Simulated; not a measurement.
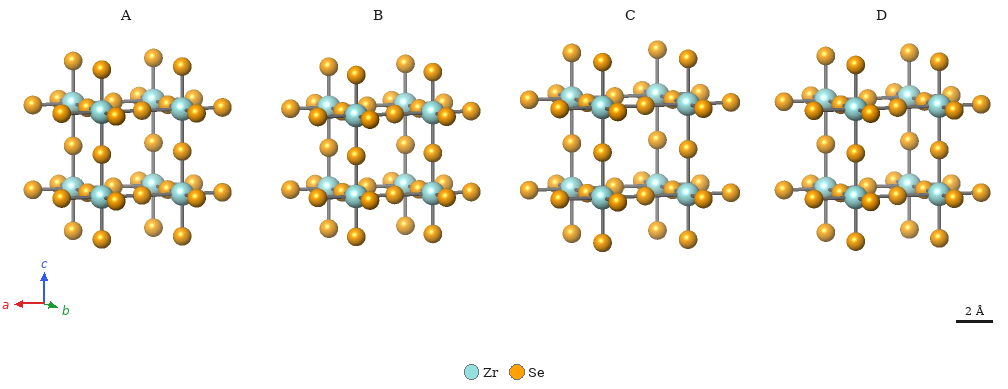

4 geometries from one relaxation of a crystal of ZrSe₃ (built on the ReO3-221 type type), in shuffled order. Style: ball-and-stick. Shown: the cell of the calculation, from a free direction.

The calculation used DFT, PBEsol, plane waves, PAW. Settings: plane-wave cutoff 420 eV; k-point mesh 4 × 4 × 4; occupations fermi dirac; smearing width 0.03 eV; no spin polarisation; cell and atoms relaxed; force threshold 0.01 eV/Å; at most 120 steps.

### Order the frames from highest to lowest energy.

B, A, D, C. They are steps 0, 1, 2, 7, at +788 meV per atom, +233 meV per atom, +30.8 meV per atom relative to the last. No atom moves by more than 0.005 Å relative to the cell. The drawn cell changes as follows: a = b = c 4.637 → 5.178 Å (+11.7 %); the volume changes by +39.3 %. Some distances before and after: Se–Se 3.279 → 3.662 Å, Se–Zr 2.319 → 2.589 Å. The space group stays Pm-3m (No. 221). The energy falls by 788 meV per atom in 5 accepted moves (7 points after the start). All forces vanish by symmetry, so only the cell relaxes. The pressure goes from 34.26 to 0.01 GPa. The SCF was repeated twice at an unchanged geometry on a basis and grid sized afresh for the cell, which shifted the energy by 3.3 meV per atom at most.

Cost: the PBEsol relaxation behind this (4 atoms in its input) took 7.2 s on 2 threads of AMD EPYC 7R13 (Zen 3), with a peak memory of 0.65 GiB. The command was `dft run input.yaml --threads 2 --pin off --max-ram 20275MiB --backend cpu --events-out ev --progress --plain --runs-dir out`. The host was shared, and the program was a development build.
